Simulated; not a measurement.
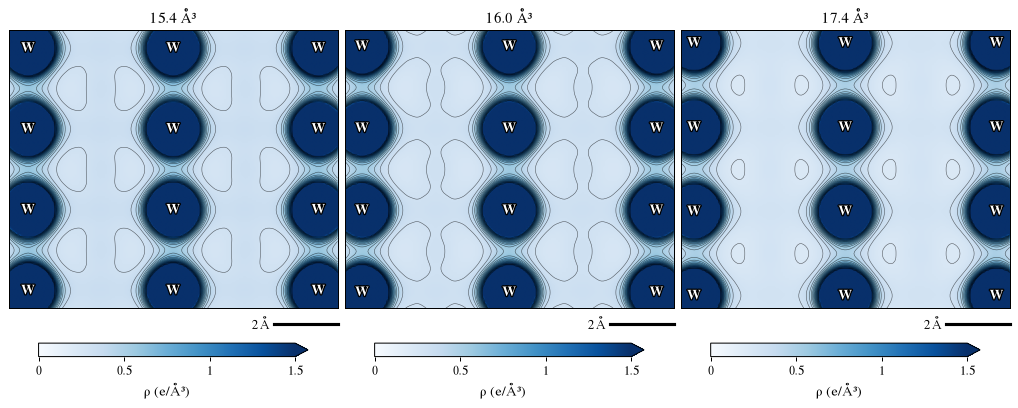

W. The valence electron density of cells scaled evenly to different volumes (given per atom above each panel), on the (100) plane of each (indices in the axes of the cell below), at one length scale and on one colour scale.

A generated structure, not necessarily the stable one.

All numbers below come from DFT, revPBE, plane waves (420 eV) with PAW, scalar-relativistic.

In a PAW calculation such maps are meaningful between the atoms, not at the nuclei.

The largest cell:

```
W
1.0
     4.82363    0.00000    0.00000
    -2.41182    4.17739    0.00000
     0.00000    0.00000    2.68595
W
3
Direct
  0.00000 0.00000 0.00000
  0.33333 0.66667 0.50000
  0.66667 0.33333 0.50000
```

| volume (Å³/atom) | W–W contact in the plane (Å) | ρ at its midpoint (e/Å³) | pressure (GPa) | 
| --- | --- | --- | --- |
| 15.37 | 2.546 | 0.581 | 26.7 | 
| 16.04 | 2.583 | 0.552 | 12.1 | 
| 16.70 | 2.618 | ? | ? | 
| 17.37 | 2.652 | 0.499 | −9.6 | 
| 18.04 | 2.686 | 0.475 | −17.5 | 

### What values belong in the row with question marks?

Over the known rows ln ρ falls by 1.44 per Å of W–W distance (a least-squares line), which gives 0.524 e/Å³ at 2.618 Å; the calculation gives 0.524 e/Å³. For the pressure, a straight line in volume between the neighbouring rows gives 1.3 GPa; the calculation gives 0.1, lower because pressure rises ever faster on compression.

Cost: 5 timed runs behind this (revPBE equation of state; inputs of 3 atoms) took 3.9 to 4.2 s of wall time each (median 4 s), on 2 threads of Arm Neoverse V1. The hosts were shared, and the program was a development build.
